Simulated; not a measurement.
**Run report: Sb, single-point calculation (part 2 of 2)**

Continued. System: Sb (slab, 6 atoms in the cell). Method: DFT, PBE, all-electron LAPW, scalar-relativistic, no spin polarisation; 11×11×1 k-mesh, Fermi–Dirac smearing of 0.1 eV.

Geometry of the input (Å; fractional positions):
```
3.3888  0.0000  0.0000
-1.6944  2.9348  0.0000
0.0000  0.0000  29.8349
Sb 0.1667  0.3333  0.2681
Sb 0.5000  1.0000  0.3609
Sb 0.8333  0.6667  0.4536
Sb 0.1667  0.3333  0.5464
Sb 0.5000  1.0000  0.6391
Sb 0.8333  0.6667  0.7319
```

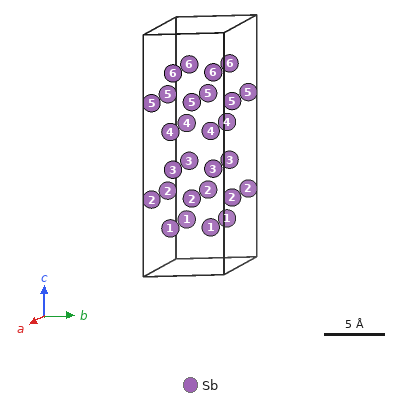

**Figure 1.** The structure as given in the input (spheres-only view of the 2 × 2 repeat of the cell, with the vacuum cut short, seen slightly off an axis; atoms are numbered from 1 in the order of the input).

**The program's output, continued**
```
  k-point 15: bands = ["-138.5919", "-138.5919", "-138.5048", "-138.5048", "-138.4254", "-138.4254", "-91.5615", "-91.5615", "-91.5603", "-91.5603", "-91.5601", "-91.5601", "-91.4752", "-91.4751", "-91.4729", "-91.4728", "-91.4727", "-91.4726", "-91.4003", "-91.4003", "-91.4001", "-91.4001", "-91.3754", "-91.3754", "-23.3715", "-23.3701", "-23.3657", "-23.3647", "-23.3606", "-23.3600", "-23.3475", "-23.3460", "-23.3375", "-23.3374", "-23.2927", "-23.2869", "-23.2818", "-23.2708", "-23.2647", "-23.2537", "-23.2518", "-23.2510", "-23.2410", "-23.2384", "-23.1933", "-23.1933", "-23.1798", "-23.1798", "-23.1748", "-23.1748", "-23.1744", "-23.1744", "-23.1518", "-23.1518", "-2.3128", "-2.2565", "-2.0862", "-1.8537", "-1.6495", "-1.6092", "1.4933", "1.9997", "2.1656", "2.2870", "2.6004", "2.6514", "3.1023", "3.6185", "3.6470", "3.7008", "4.3121", "4.9444", "6.2127", "6.2807", "6.9701", "7.0647", "7.5876", "7.7577", "11.3789", "11.6054", "12.4572", "12.5704", "12.6534"]
--- Löwdin populations: 6 sites ---
  site symbol       q [e]
     0     Sb     50.9687
     1     Sb     50.9169
     2     Sb     50.9429
     3     Sb     50.9429
     4     Sb     50.9169
     5     Sb     50.9687
  spilling = 0.001121 (of n_electrons = 306.000000)
```

**File dos.tsv**
```
# E-E_F[eV]	g_bin_mean(E)[states/eV]	N(E)
# format = dft-dos/2
# fermi_ev = 6.004343
# fermi_mp_grid = 11 11 1
# fermi_mp_shift = 0 0 0
# tetrahedron_fermi_ev = 6.000771
# g_bin_mean(E): the states in a bin one row spacing wide, centred on E, divided by that spacing. States that the method places at a single energy (under output.dos.method: tetrahedron, those of a tetrahedron whose four corners have one energy) are counted whole in the row whose bin holds that energy (on the edge of two bins, in the lower row). The sum of g_bin_mean over a run of rows, times the row spacing, is the number of states from half a spacing under the first of them to half a spacing over the last (a plain sum, not the trapezoid rule).
-14.000000	0.000000e0	1.080000e2
-13.800000	0.000000e0	1.080000e2
-13.600000	0.000000e0	1.080000e2
-13.400000	0.000000e0	1.080000e2
-13.200000	0.000000e0	1.080000e2
-13.000000	0.000000e0	1.080000e2
-12.800000	0.000000e0	1.080000e2
-12.600000	2.582123e-1	1.080056e2
-12.400000	3.946872e-1	1.080890e2
-12.200000	8.093902e-1	1.082040e2
-12.000000	8.326810e-1	1.083729e2
-11.800000	8.729036e-1	1.085476e2
-11.600000	1.225820e0	1.087471e2
-11.400000	1.305072e0	1.090067e2
-11.200000	1.311068e0	1.092725e2
-11.000000	1.377633e0	1.095331e2
-10.800000	1.801989e0	1.098614e2
-10.600000	1.819573e0	1.102184e2
-10.400000	1.812590e0	1.105821e2
-10.200000	1.916747e0	1.109508e2
-10.000000	2.386750e0	1.113904e2
-9.800000	2.466343e0	1.118675e2
-9.600000	2.569354e0	1.123717e2
-9.400000	3.092273e0	1.129070e2
-9.200000	3.560873e0	1.135962e2
-9.000000	3.756205e0	1.143765e2
-8.800000	3.803670e0	1.150962e2
-8.600000	3.281026e0	1.158050e2
-8.400000	3.935466e0	1.164842e2
-8.200000	3.032085e0	1.172453e2
-8.000000	3.776933e0	1.178054e2
-7.800000	3.013193e0	1.186040e2
-7.600000	5.279904e0	1.193985e2
-7.400000	3.075599e-1	1.200000e2
-7.200000	0.000000e0	1.200000e2
-7.000000	0.000000e0	1.200000e2
-6.800000	0.000000e0	1.200000e2
-6.600000	0.000000e0	1.200000e2
-6.400000	0.000000e0	1.200000e2
-6.200000	0.000000e0	1.200000e2
-6.000000	0.000000e0	1.200000e2
-5.800000	0.000000e0	1.200000e2
-5.600000	0.000000e0	1.200000e2
-5.400000	3.783560e-1	1.200000e2
-5.200000	5.978799e-1	1.201236e2
-5.000000	1.128748e0	1.203079e2
-4.800000	1.774041e0	1.206120e2
-4.600000	1.866699e0	1.209476e2
-4.400000	2.713799e0	1.214224e2
-4.200000	3.445852e0	1.219818e2
-4.000000	4.243475e0	1.228315e2
-3.800000	5.377472e0	1.237120e2
-3.600000	4.440385e0	1.248107e2
-3.400000	4.002722e0	1.255707e2
-3.200000	4.578688e0	1.264464e2
-3.000000	3.882468e0	1.273236e2
-2.800000	2.517657e0	1.279440e2
-2.600000	2.306453e0	1.284244e2
-2.400000	2.808654e0	1.288684e2
-2.200000	3.034292e0	1.294907e2
-2.000000	4.191655e0	1.302538e2
-1.800000	4.269266e0	1.311388e2
-1.600000	3.287539e0	1.318608e2
-1.400000	3.102016e0	1.324822e2
-1.200000	3.116347e0	1.330940e2
-1.000000	3.865729e0	1.337891e2
-0.800000	3.766181e0	1.345778e2
-0.600000	3.625698e0	1.353050e2
-0.400000	3.910361e0	1.360236e2
-0.200000	5.666610e0	1.370625e2
0.000000	4.260518e0	1.380149e2
0.200000	5.113146e0	1.388616e2
0.400000	4.788807e0	1.399343e2
0.600000	4.640897e0	1.408669e2
0.800000	5.153193e0	1.418514e2
1.000000	5.559100e0	1.429262e2
1.200000	5.263537e0	1.440295e2
1.400000	4.798215e0	1.450295e2
1.600000	4.770690e0	1.459849e2
1.800000	4.335229e0	1.468731e2
2.000000	4.534695e0	1.477699e2
2.200000	4.572915e0	1.486698e2
2.400000	4.333328e0	1.495822e2
2.600000	4.392059e0	1.504345e2
2.800000	4.152242e0	1.513239e2
3.000000	3.517651e0	1.520721e2
3.200000	3.411845e0	1.527575e2
3.400000	3.143744e0	1.534331e2
3.600000	2.570812e0	1.539892e2
3.800000	2.560104e0	1.544940e2
4.000000	2.327666e0	1.550005e2
4.200000	2.247061e0	1.554404e2
4.400000	1.498182e0	1.558041e2
4.600000	1.861563e0	1.561385e2
4.800000	3.150168e0	1.565913e2
5.000000	4.517854e0	1.573931e2
5.200000	4.534915e0	1.583209e2
5.400000	4.399478e0	1.593714e2
5.600000	5.170757e0	1.600531e2
5.800000	3.104190e0	1.610653e2
6.000000	2.951023e0	1.615931e2
6.200000	4.093473e0	1.622413e2
6.400000	4.395960e0	1.631396e2
6.600000	3.584888e0	1.639388e2
6.800000	4.194679e0	1.647579e2
7.000000	2.625705e0	1.653959e2
7.200000	6.806608e-1	1.657923e2
7.400000	2.515688e-1	1.658487e2
7.600000	6.384338e-1	1.659003e2
7.800000	0.000000e0	1.660000e2
8.000000	0.000000e0	1.660000e2
```

**File populations.tsv**
```
# site	symbol	l	j	q
# orbitals = lowdin
# n_electrons = 306.000000
# spilling = 0.001121
# projection_atom_Sb: 1s2 2s2 2p6 3s2 3p6 3d10 4s2 4p6 4d10 5s2 5p3
0	Sb	0_1S	-	2.000000
0	Sb	0_2S	-	1.999993
0	Sb	0_3S	-	1.999888
0	Sb	0_4S	-	1.998465
0	Sb	0_5S	-	1.913425
0	Sb	1_2P	-	6.000000
0	Sb	1_3P	-	5.999991
0	Sb	1_4P	-	5.998979
0	Sb	1_5P	-	3.058925
0	Sb	2_3D	-	10.000000
0	Sb	2_4D	-	9.999017
1	Sb	0_1S	-	2.000000
1	Sb	0_2S	-	1.999994
1	Sb	0_3S	-	1.999904
1	Sb	0_4S	-	1.998694
1	Sb	0_5S	-	1.922350
1	Sb	1_2P	-	6.000000
1	Sb	1_3P	-	5.999988
1	Sb	1_4P	-	5.998677
1	Sb	1_5P	-	2.998423
1	Sb	2_3D	-	10.000000
1	Sb	2_4D	-	9.998917
2	Sb	0_1S	-	2.000000
2	Sb	0_2S	-	1.999993
2	Sb	0_3S	-	1.999888
2	Sb	0_4S	-	1.998476
2	Sb	0_5S	-	1.910955
2	Sb	1_2P	-	6.000000
2	Sb	1_3P	-	5.999988
2	Sb	1_4P	-	5.998663
2	Sb	1_5P	-	3.036065
2	Sb	2_3D	-	10.000000
2	Sb	2_4D	-	9.998874
3	Sb	0_1S	-	2.000000
3	Sb	0_2S	-	1.999993
3	Sb	0_3S	-	1.999888
3	Sb	0_4S	-	1.998476
3	Sb	0_5S	-	1.910955
3	Sb	1_2P	-	6.000000
3	Sb	1_3P	-	5.999988
3	Sb	1_4P	-	5.998663
3	Sb	1_5P	-	3.036065
3	Sb	2_3D	-	10.000000
3	Sb	2_4D	-	9.998874
4	Sb	0_1S	-	2.000000
4	Sb	0_2S	-	1.999994
4	Sb	0_3S	-	1.999904
4	Sb	0_4S	-	1.998694
4	Sb	0_5S	-	1.922350
4	Sb	1_2P	-	6.000000
4	Sb	1_3P	-	5.999988
4	Sb	1_4P	-	5.998677
4	Sb	1_5P	-	2.998423
4	Sb	2_3D	-	10.000000
4	Sb	2_4D	-	9.998917
5	Sb	0_1S	-	2.000000
5	Sb	0_2S	-	1.999993
5	Sb	0_3S	-	1.999888
5	Sb	0_4S	-	1.998465
5	Sb	0_5S	-	1.913425
5	Sb	1_2P	-	6.000000
5	Sb	1_3P	-	5.999991
5	Sb	1_4P	-	5.998979
5	Sb	1_5P	-	3.058925
5	Sb	2_3D	-	10.000000
5	Sb	2_4D	-	9.999017
```

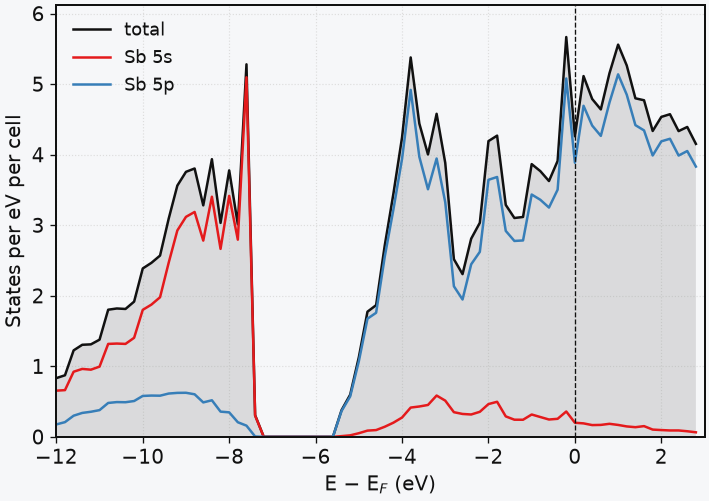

**Figure 2.** Density of states (projected on atomic shells), with energies from the Fermi level. There are states at the Fermi level: a metal at this level of theory.

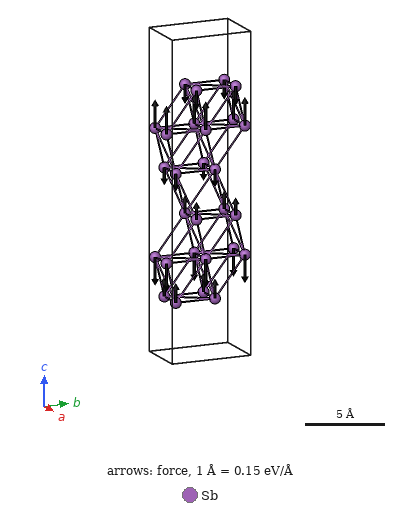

**Figure 3.** Forces on the atoms as black arrows (ball-and-stick view of the 2 × 2 repeat of the cell, with the vacuum cut short, seen slightly off an axis). The largest act on Sb2, Sb5 (0.28 eV/Å); Sb1, Sb6 (0.19 eV/Å); Sb3, Sb4 (0.17 eV/Å). Atoms are counted from 1 in the order of the input and aren't labelled in the picture. The geometry is not a stationary point of this energy.

**Summary**

| quantity | value |
| --- | --- |
| outcome | converged |
| electrons in bands | 138 |
| free energy | −1058206.9085 eV |
| Fermi energy | 6.004 eV |
| electronic character | metal |
| largest force (length of the vector) | 0.277 eV/Å |
| wall time | 20 s (CPU time 40 s) |
| peak memory | 0.7 GiB |

Hardware: 2 threads of Intel Xeon 6975P-C (Granite Rapids). The host was shared with other jobs. The program was a development build.
